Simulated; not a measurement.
# Band-structure calculation of GaN

System: GaN (2 atoms in the cell).
Method: DFT, r2SCAN, plane waves, PAW, no spin polarisation.

The structure was built on a prototype by a generator. The geometry comes from this level: r2SCAN (a point of a series of strains). It belongs to a series of runs on one base structure; here: uniaxial_x strain +2.5%. Figures and captions count atoms from 1; the log counts them from 0 in places.

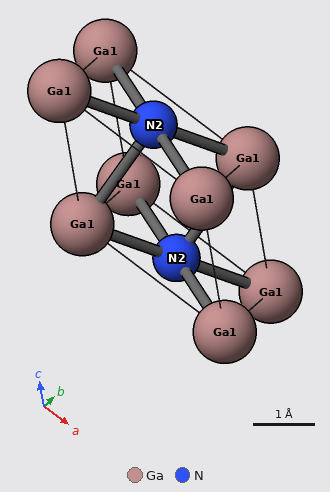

**Figure 1.** The structure (ball-and-stick view of the reduced cell, seen slightly off an axis; atoms are numbered from 1 in the order of the input). Near neighbours in the crystal (not all of them lie inside the picture): Ga has 6 N at 2.11 to 2.16 Å; N has 6 Ga at 2.11 to 2.16 Å.

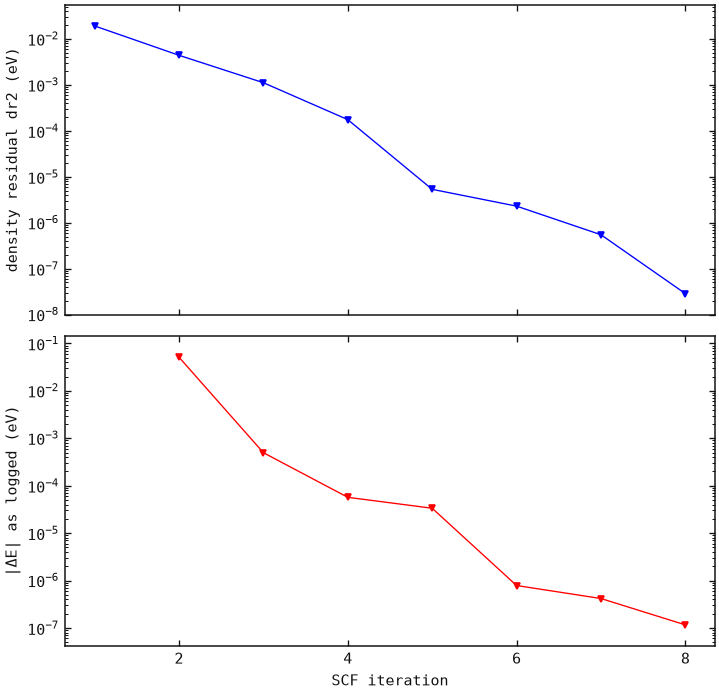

**Figure 2.** Convergence of the self-consistent field: density residual dr2 and size of the energy change against the SCF iteration. The residual falls at every step.

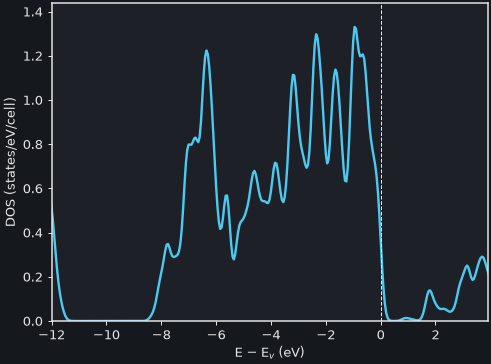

**Figure 3.** Density of states (the curve is built from the levels of the k mesh with Gaussians 0.3 eV wide, which also blur the band edges), with energies from the valence-band top. There is a gap of 0.90 eV on the k-point mesh. Small ripples come from the finite k-point mesh.

These pictures come from the run below.

### The input
```yaml
crystal:
  lattice:
    - [0.0, 2.108515235, 2.108515235]
    - [2.1620715219, 0.0, 2.108515235]
    - [2.1620715219, 2.108515235, 0.0]
  atoms:
    - { symbol: Ga, position: [0.0, 0.0, 0.0] }
    - { symbol: "N", position: [0.5, 0.5, 0.5] }
kpoints:
  mp_grid: { grid: [10, 10, 10] }
  band_path:
    path:
      - [0.0, 0.0, 0.0]
      - [0.5, 0.0, 0.5]
      - [0.625, 0.25, 0.625]
      - [0.375, 0.375, 0.75]
      - [0.5, 0.5, 0.5]
      - [0.5, 0.25, 0.75]
      - [0.0, 0.182292, -0.184896]
    npoints: 1
hamiltonian:
  xc: r2scan
scf:
  occupations: { method: fixed }
  n_extra_bands: 4
output:
  forces: true
  stress: true
  eigenvalues: true
```

Launched with:
```bash
dft run input.yaml --threads 4 --pin off --max-ram 3686MiB --backend cpu --events-out ev --progress --plain --runs-dir out
```

### Log
```
scf.n_extra_bands = 4 over 9 filled bands (N_el = 18.0): the run solves 13 bands
Engine: dft, aarch64-unknown-linux-gnu
Pseudopotentials: kind: paw
Pseudopotential: Ga, paw, valence charge 13, recommended cutoff 500 eV (meta_gga), Ga.paw
Pseudopotential: N, paw, valence charge 5, recommended cutoff 500 eV (meta_gga), N.paw
Functional definition: r2SCAN
  parameter k0 = 0.174
  parameter k1 = 0.065
  parameter a1 = 4.9479
  exchange = r2scan_x(k0 = k0, k1 = k1, a1 = a1)
  correlation = r2scan_c
Crystal: 2 atoms, lattice volume = 19.224 Å³
Basis set: ecut = 500 eV, 531 PW (Γ), exchange–correlation on 96×96×96 points (64 copies of the dense FFT grid, shifted against one another)
Bands: 13, of which v1, the nominal top of the filled ones, is band 9 counted from 1 (8 counted from 0)
Symmetry: 16 space group operations
Space group: I4/mmm (ITA 139), of the structure as read, at distance tolerance 2.7e-5 Å
k-points: 102 of 1000
Non-local potential: Ga, projectors of the file, l = 0: 2, l = 1: 2, l = 2: 3, l = 3: 1
Non-local potential: N, projectors of the file, l = 0: 2, l = 1: 2, l = 2: 1
PAW form: soft (Blöchl's): semilocal exchange-correlation on the pseudo side does not see the compensation charge
PAW frozen core: Ga, regenerated for the run's functional (the file was generated under x = pbe(κ = 0.804, μ = 0.2195149727645171), c = pbe(β = 0.06672455060314922))
PAW frozen core: N, regenerated for the run's functional (the file was generated under x = pbe(κ = 0.804, μ = 0.2195149727645171), c = pbe(β = 0.06672455060314922))
PAW one-centre angular grid: Ga, 590 points (default); XC on 160 Gauss nodes
PAW one-centre angular grid: N, 302 points (default); XC on 160 Gauss nodes
Initial density: superposition of atomic densities (neutral atoms: chi_scale 0, normalization atom), corrected by the library's trained network
Initial wavefunctions: pseudopotential atomic-orbital guess
Functional: x = r2scan, c = r2scan; τ floored in thin density (d = 2e-4 eV/Å³)
SCF iter   1: F=—  HF=-4175.373161 eV  |F-HF|=—  |Δ(HF+E_count)|=         —  Δρ=1.66e-2  dr2=1.93e-2  dr2_τ=8.64e-2  ethr=1.77e-3  ⟨swp⟩=4.2  Hψ=6120  notcnv=0  defer=143
preconditioner: auto → none  [insulator: Δε(μ)=0.866 eV  Ē_g=20.417 eV  n_scr=8 (ndim 8)  ℏωp=35.9 eV  f_vac=0.000  ε∞_Penn≈4.1]
SCF iter   2: F=—  HF=-4175.424348 eV  |F-HF|=—  |Δ(HF+E_count)|=   5.12e-2  Δρ=6.76e-3  dr2=4.43e-3  dr2_τ=7.90e-5  ethr=1.07e-4  ⟨swp⟩=2.3  Hψ=3302  notcnv=0  defer=201
SCF iter   3: F=—  HF=-4175.424844 eV  |F-HF|=—  |Δ(HF+E_count)|=   4.96e-4  Δρ=3.96e-3  dr2=1.12e-3  dr2_τ=1.10e-4  ethr=2.46e-5  ⟨swp⟩=2.1  Hψ=2226  notcnv=0  defer=204
SCF iter   4: F=—  HF=-4175.424788 eV  |F-HF|=—  |Δ(HF+E_count)|=   5.68e-5  Δρ=1.04e-3  dr2=1.76e-4  dr2_τ=4.60e-5  ethr=6.24e-6  ⟨swp⟩=3.0  Hψ=2449  notcnv=0  defer=204
SCF iter   5: F=—  HF=-4175.424754 eV  |F-HF|=—  |Δ(HF+E_count)|=   3.34e-5  Δρ=1.67e-4  dr2=5.34e-6  dr2_τ=3.44e-7  ethr=9.79e-7  ⟨swp⟩=2.0  Hψ=1810  notcnv=0  defer=154
SCF iter   6: F=—  HF=-4175.424755 eV  |F-HF|=—  |Δ(HF+E_count)|=   7.84e-7  Δρ=1.08e-4  dr2=2.30e-6  dr2_τ=1.58e-7  ethr=2.96e-8  ⟨swp⟩=2.0  Hψ=2162  notcnv=0
SCF iter   7: F=—  HF=-4175.424754 eV  |F-HF|=—  |Δ(HF+E_count)|=   4.17e-7  Δρ=5.22e-5  dr2=5.48e-7  dr2_τ=6.31e-9  ethr=1.28e-8  ⟨swp⟩=1.0  Hψ=1332  notcnv=0
SCF iter   8: F=-4175.424754 eV  HF=-4175.424754 eV  |F-HF|=1.89e-8  |Δ(HF+E_count)|=   1.16e-7  Δρ=1.17e-5  dr2=2.86e-8  dr2_τ=2.58e-10  ethr=5.56e-10  ⟨swp⟩=4.2  Hψ=6250  notcnv=0
SCF 1 converged in 8 iterations: F = -4175.424754 eV  dr2 = 2.86e-8
  greatest PAW one-centre occupation: 0.996 electrons in one spin orbital (limit 2), on the Ga atom at site 0 (counted from 0), in its partial waves of l = 2
NSCF: frozen V_eff on 7 k-points
SCF converged after 8 iterations
Free energy (F): -4175.424754 eV
Harris-Foulkes:  -4175.424754 eV  (|F-HF|=1.89e-8)
Internal energy: -4175.424754 eV  (E = F + TS)
E sigma→0 (E₀):  -4175.424754 eV
Fermi energy:    12.644199 eV
--- Per-component energies (eV) ---
  E_band       = 31.335761
  E_kinetic    = 247.350202
  E_local      = -1686.112062  (includes V_loc(G=0)·N_el)
  E_nonlocal   = 479.442143
  E_hartree    = 792.629177
  E_xc         = -121.182496
  E_vxc        = -142.555255  (∫ρ·V_xc dr)
  E_paw        = -2141.331938  (= ΣΔE_a)
  E_vpaw       = -459.589121  (= ΣTr[D̂ρ^β])
  E_aug_tail   = -0.000025  (compensation charges beyond the density's cutoff)
  E_vtau       = 7.542803  (kinetic-family band-sum trace: ∫τ·v_τ [+ j·A + Jᵃ·Aᵃ] dr)
  E_ewald      = -1745.537122
  E_core_change = -0.682634  (= ΣΔE_core)
  E_smearing   = -0.000000  (= −TS)
  E_closure    = -0.000000  (closes the sum)
  Σ components = -4175.424754   (vs F -4175.424754, Δ=0.00e0)
--- Forces (eV/Å), atoms counted from 1 ---
  atom   1  Ga     0.00000000     0.00000000     0.00000000
  atom   2  N      0.00000000    -0.00000000    -0.00000000
  max |Σ_I F_I| component: 3.16e-30 eV/Å
--- Stress (GPa, compression-positive) ---
       -8.080539       0.000000       0.000000
        0.000000      -4.304028      -0.000000
        0.000000       0.000000      -4.304028
  P = ⅓ Tr σ = -5.5629 GPa (-55.629 kbar)
--- Band table (eV; the first three rows and the last of 102) ---
  k-point 0: bands = ["-5.2688", "-1.8995", "-1.8902", "-1.8902", "-1.8336", "-1.8004", "12.0476", "12.0476", "12.2717", "15.1794", "27.7321", "27.9419", "27.9419"]
  k-point 1: bands = ["-5.0773", "-1.9007", "-1.8893", "-1.8814", "-1.8416", "-1.8154", "10.9184", "12.0799", "12.2137", "16.1631", "25.5844", "26.9297", "27.4281"]
  k-point 2: bands = ["-4.5245", "-1.9270", "-1.9167", "-1.9061", "-1.8097", "-1.8067", "8.8502", "12.1737", "12.2339", "17.5099", "23.5269", "25.1628", "25.7278"]
  k-point 101: bands = ["-3.5200", "-1.9435", "-1.8627", "-1.8205", "-1.6139", "0.8416", "6.6653", "7.7941", "8.3617", "17.3336", "23.0346", "23.4018", "24.4009"]
```

### File bands.tsv
```
# k_distance	band_0	band_1	band_2	band_3	band_4	band_5	band_6	band_7	band_8	band_9	band_10	band_11	band_12
# fermi_ev = 12.644199
# lock_threshold_ev = 1e-6
# [0, 0, 0] at k_distance = 0.000000
# [0.5, 0, 0.5] at k_distance = 1.489955
# [0.625, 0.25, 0.625] at k_distance = 2.010250
# [0.375, 0.375, 0.75] at k_distance = 2.907653
# [0.5, 0.5, 0.5] at k_distance = 3.816333
# [0.5, 0.25, 0.75] at k_distance = 4.869890
# [0, 0.182292, -0.184896] at k_distance = 7.101980
# levels_relative_to = fermi_ev
# free_energy_ev = -4175.424754
# largest_residual_norms_ev = 1.917e-4 7.377e-4 6.358e-4 7.406e-4 6.263e-4 4.693e-4 2.158e-4 4.300e-4 1.869e-3 1.224e-3 4.030e-4 8.782e-4 7.047e-4
0.000000	-17.913014	-14.543688	-14.534414	-14.534414	-14.477845	-14.444587	-0.596552	-0.596552	-0.372540	2.535203	15.087870	15.297665	15.297665
1.489955	-16.413354	-14.699599	-14.364642	-14.293135	-14.258125	-11.613695	-7.096352	-3.299115	-2.940483	0.904126	8.330404	12.945325	14.896582
2.010250	-16.125773	-14.631120	-14.492283	-14.395165	-14.307687	-12.066286	-6.150214	-5.689864	-2.197413	3.500617	9.546715	12.132911	13.228524
2.907653	-16.125773	-14.631120	-14.492283	-14.395165	-14.307687	-12.066286	-6.150214	-5.689864	-2.197413	3.500617	9.546715	12.132911	13.228524
3.816333	-14.928904	-14.714579	-14.707275	-14.698300	-14.340647	-14.323003	-8.284365	-0.277850	-0.146704	5.236254	9.466402	9.943591	10.054532
4.869890	-16.133799	-14.529219	-14.529219	-14.526030	-14.258083	-11.823044	-5.435109	-5.435109	-4.376086	5.254924	10.143758	11.118449	11.118449
7.101980	-16.369884	-14.619762	-14.612024	-14.576002	-14.451900	-14.278565	-5.175291	-2.264045	0.020251	6.626471	9.431711	10.378864	11.483765
```

### Key numbers

| quantity | value |
| --- | --- |
| outcome | converged |
| space group (tolerance 0.01 Å) | I4/mmm (139) |
| electrons treated | 18 |
| free energy | −4175.4248 eV |
| Fermi energy | 12.644 eV |
| gap on the k-point mesh | 0.90 eV |
| pressure | −5.56 GPa |
| largest force (length of the vector) | under 0.001 eV/Å |
| hardware | 4 threads of Arm Neoverse V1, 24 GiB of memory available, shared host |
| wall time | 1.6 s (CPU time 5.4 s) |
| peak memory | 0.37 GiB |
